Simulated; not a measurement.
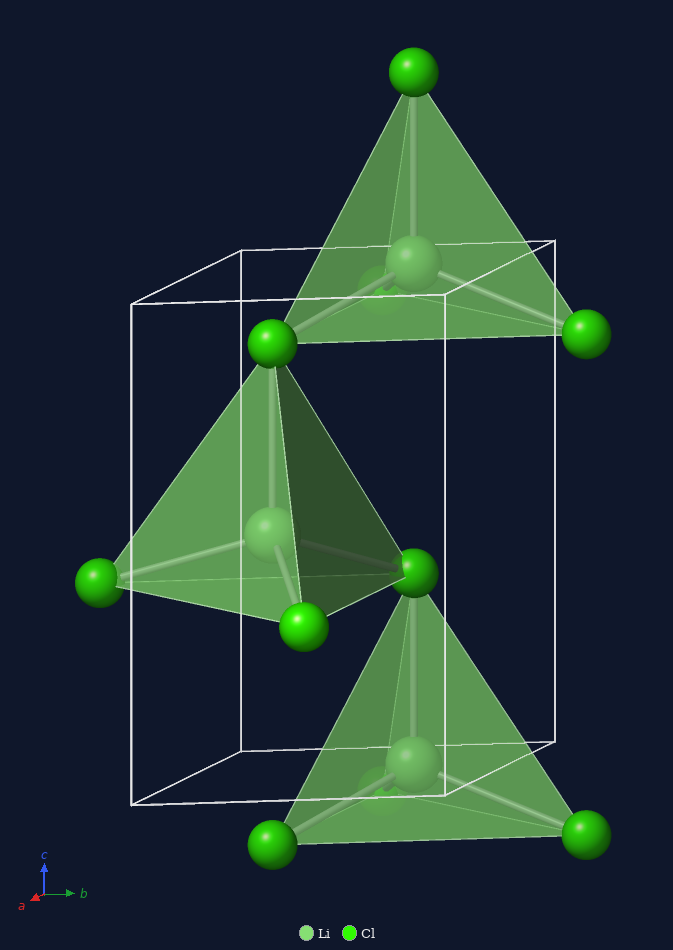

View slightly off an axis, drawn as a polyhedral model. Thin lines show the conventional unit cell, with boundary atoms drawn in all their periodic places. A few atoms beyond the faces are included.

LiCl, wurtzite, space group P6_3mc (No. 186), a = 3.992 Å, b = 3.992 Å, c = 6.380 Å, α = 90.00°, β = 90.00°, γ = 120.00°. The model was built from a structure type filled with these elements by a generator (whether the compound takes this form wasn't checked). The cell was then strained or its atoms displaced on purpose. It went into a calculation with the program.

This one geometry was computed with an electronic-structure code (DFT, plane waves, PAW) at three levels of theory: r2SCAN, HSE06 and PBE. It was relaxed with r2SCAN and then strained.

How does the band gap change with the level of theory?

PBE: a gap of 5.78 eV, direct; r2SCAN: a gap of 6.42 eV, direct; HSE06: a gap of 7.09 eV, direct.

Collect the results in a table.

| level | cutoff (eV) | k-mesh of the run's cell | gap (eV) | pressure (GPa) |
| --- | --- | --- | --- | --- |
| r2SCAN | 500 | 12×12×4 | 6.42 | -1.6 |
| HSE06 | 420 | 6×6×4 | 7.09 | -1.5 |
| PBE | 420 | 12×12×4 | 5.78 | -1.0 |

Gaps are taken on the k-mesh, the band path or extra points of each run.

Wall-clock times with 4 atoms in the input: PBE single point, 2.8 s; r2SCAN single point, 6.3 s; HSE06 single point, 52 s. They ran on 4 threads of Arm Neoverse V1. Launch command: `dft run input.yaml --threads 4 --pin off --max-ram 4608MiB --backend cpu --events-out ev --progress --plain --runs-dir out`. This isn't a like-for-like benchmark. The hosts were shared with other jobs. The program was a development build.
